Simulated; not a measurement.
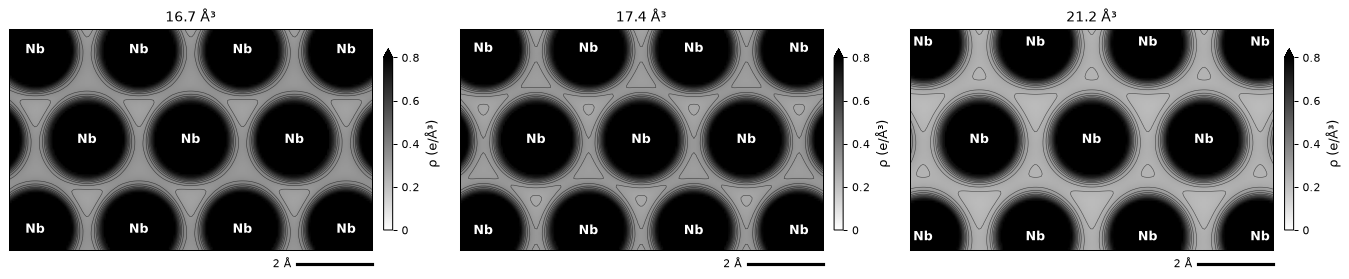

Nb. The valence charge density (pseudo) of cells scaled evenly to different volumes (given per atom above each panel), on the (001) plane of each (indices in the axes of the cell below), at one length scale and on one colour scale.

A generated structure, not necessarily the stable one.

All numbers below come from DFT, revPBE, plane waves (420 eV) with PAW, scalar-relativistic.

In a PAW calculation such maps are meaningful between the atoms, not at the nuclei.

The largest cell:

```
Nb
1.0
     2.99317    0.00000    0.00000
    -1.49659    2.59216    0.00000
     0.00000    0.00000    5.46618
Nb
2
Cartesian
  0.0000 1.7281 1.3665
  1.4966 0.8640 4.0996
```

| volume (Å³/atom) | Nb–Nb contact in the plane (Å) | ρ at its midpoint (e/Å³) | pressure (GPa) | 
| --- | --- | --- | --- |
| 16.66 | 2.762 | 0.341 | 25.1 | 
| 17.42 | 2.803 | 0.321 | 15.0 | 
| 18.93 | 2.882 | ? | ? | 
| 21.21 | 2.993 | 0.247 | −14.3 | 

**What values belong in the row with question marks?**

Over the known rows ln ρ falls by 1.39 per Å of Nb–Nb distance (a least-squares line), which gives 0.288 e/Å³ at 2.882 Å; the calculation gives 0.287 e/Å³. For the pressure, a straight line in volume between the neighbouring rows gives 3.3 GPa; the calculation gives −0.1, lower because pressure rises ever faster on compression.

Time and hardware: 4 timed runs behind this (revPBE equation of state; inputs of 2 atoms) took 2.2 to 2.5 s of wall time each, on 2 threads (processor not recorded). The program was a development build.
